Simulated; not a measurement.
Consider Al3Cu.

```
Al Cu
1.0
     6.35033    0.00000    0.00000
     0.00000    7.64460    0.00000
     0.00000    0.00000    5.15113
Al Cu
12 4
Direct
  0.32318 0.54271 0.34259
  0.32318 0.95729 0.34259
  0.17682 0.04271 0.84259
  0.17682 0.45729 0.84259
  0.49013 0.25000 0.07891
  0.00987 0.75000 0.57891
  0.67682 0.45729 0.65741
  0.67682 0.04271 0.65741
  0.82318 0.54271 0.15741
  0.82318 0.95729 0.15741
  0.50987 0.75000 0.92109
  0.99013 0.25000 0.42109
  0.12505 0.75000 0.05375
  0.37495 0.25000 0.55375
  0.87495 0.25000 0.94625
  0.62505 0.75000 0.44625
```

Space group Pnma; a generated structure, not necessarily the stable one; computed without spin polarisation.

Method: DFT PBE, scalar-relativistic, plane waves, PAW.

> What will maps of the valence pseudo-density and electron localisation function show?

Al–Cu (2.54 Å): the density is about 0.3 e/Å³ at the midpoint; the ELF is about 0.50 at the midpoint.
Al–Cu (2.55 Å): ρ at the midpoint is about 0.28 e/Å³; the ELF is about 0.45 at the midpoint.
Al–Cu (2.80 Å): ρ is about 0.22 e/Å³ halfway; the ELF is about 0.40 at the midpoint.

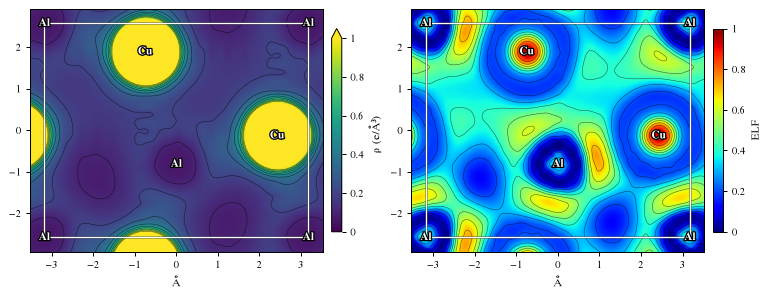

Computed valence pseudo-density and electron localisation function on the (010) plane of the conventional cell, in this order. 

In a PAW calculation such maps are meaningful between the atoms, not at the nuclei.

The PBE single point behind this (16 atoms in its input) took 2 min (wall time) on one thread of Intel Xeon 6975P-C (Granite Rapids), with a peak memory of 1.8 GiB. Command: `dft run input.yaml --threads 1 --pin off --max-ram 2560MiB --backend cpu --events-out ev --progress --plain --runs-dir out`. The host was shared, so the time is rough. The program was a development build.
